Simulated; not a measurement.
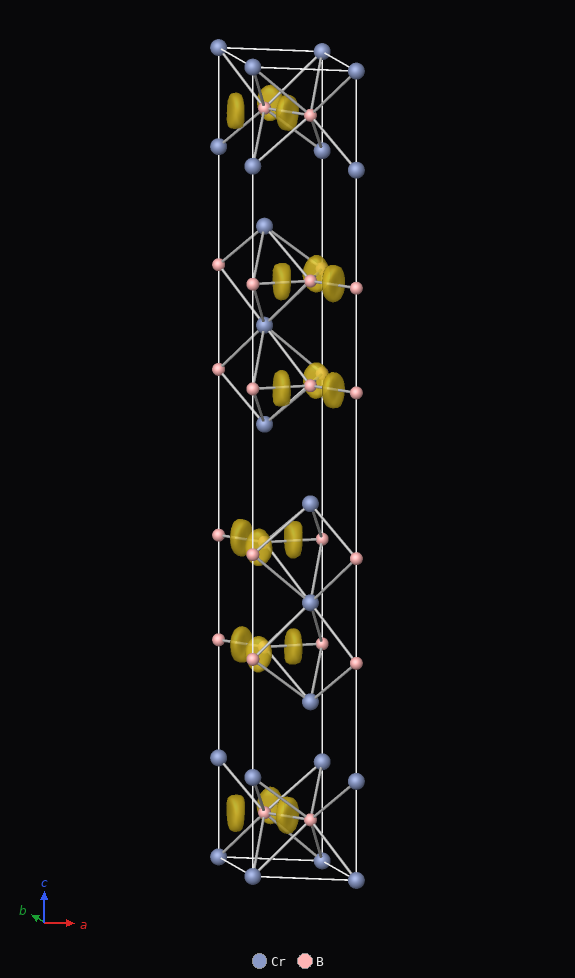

*Cr3B4. Isosurface of the ELF at 0.75 (yellow), seen slightly off an axis. Only the valence region is drawn (cores and ρ < 0.01 e/Å³ removed). Sticks mark near contacts.*

Space group R-3m; a generated structure, not necessarily the stable one; not relaxed (largest force 0.3 eV/Å); computed pressure about 3 GPa in this cell; the SCF solution may not be the lowest one; the program warned that a lower state may break the symmetry and another magnetic order may lie lower; spin-polarised.

Method: DFT r2SCAN, scalar-relativistic, plane waves, PAW.

Core electrons are frozen (PAW), and the valence fields are smoothed inside the atomic spheres.

**Identify the bonds, lone pairs and shells in this picture.**

The ELF exceeds this value in 18 regions between bonded B–B atoms, counted in one cell of 21 atoms. Any copies at cell faces, edges or corners count once. Along the contacts the grid gives the following. B–B (1.70 Å): the ELF peaks at about 0.85 between the atoms. Cr–B (2.15 Å): the ELF peaks at about 0.60 in the valence shell of B, 0.8 Å from its nucleus, and is about 0.25 at the midpoint (no shared electron pair shows on this line).

**How much charge does the calculation move between the atoms?**

Electrons move from Cr towards B. Bader charges: Cr +0.65 to +1.04 and B −0.59 e.

Run time: the r2SCAN single point behind this (7 atoms in its input) took 29 min of wall time on one thread of Intel Xeon at 2.7 GHz, with a peak memory of 1.3 GiB. Launch command: `dft run input.yaml --threads 1 --pin off --max-ram 2560MiB --backend cpu --events-out ev --progress --plain --runs-dir out`. The host was shared, so the time is rough. The program was a development build.
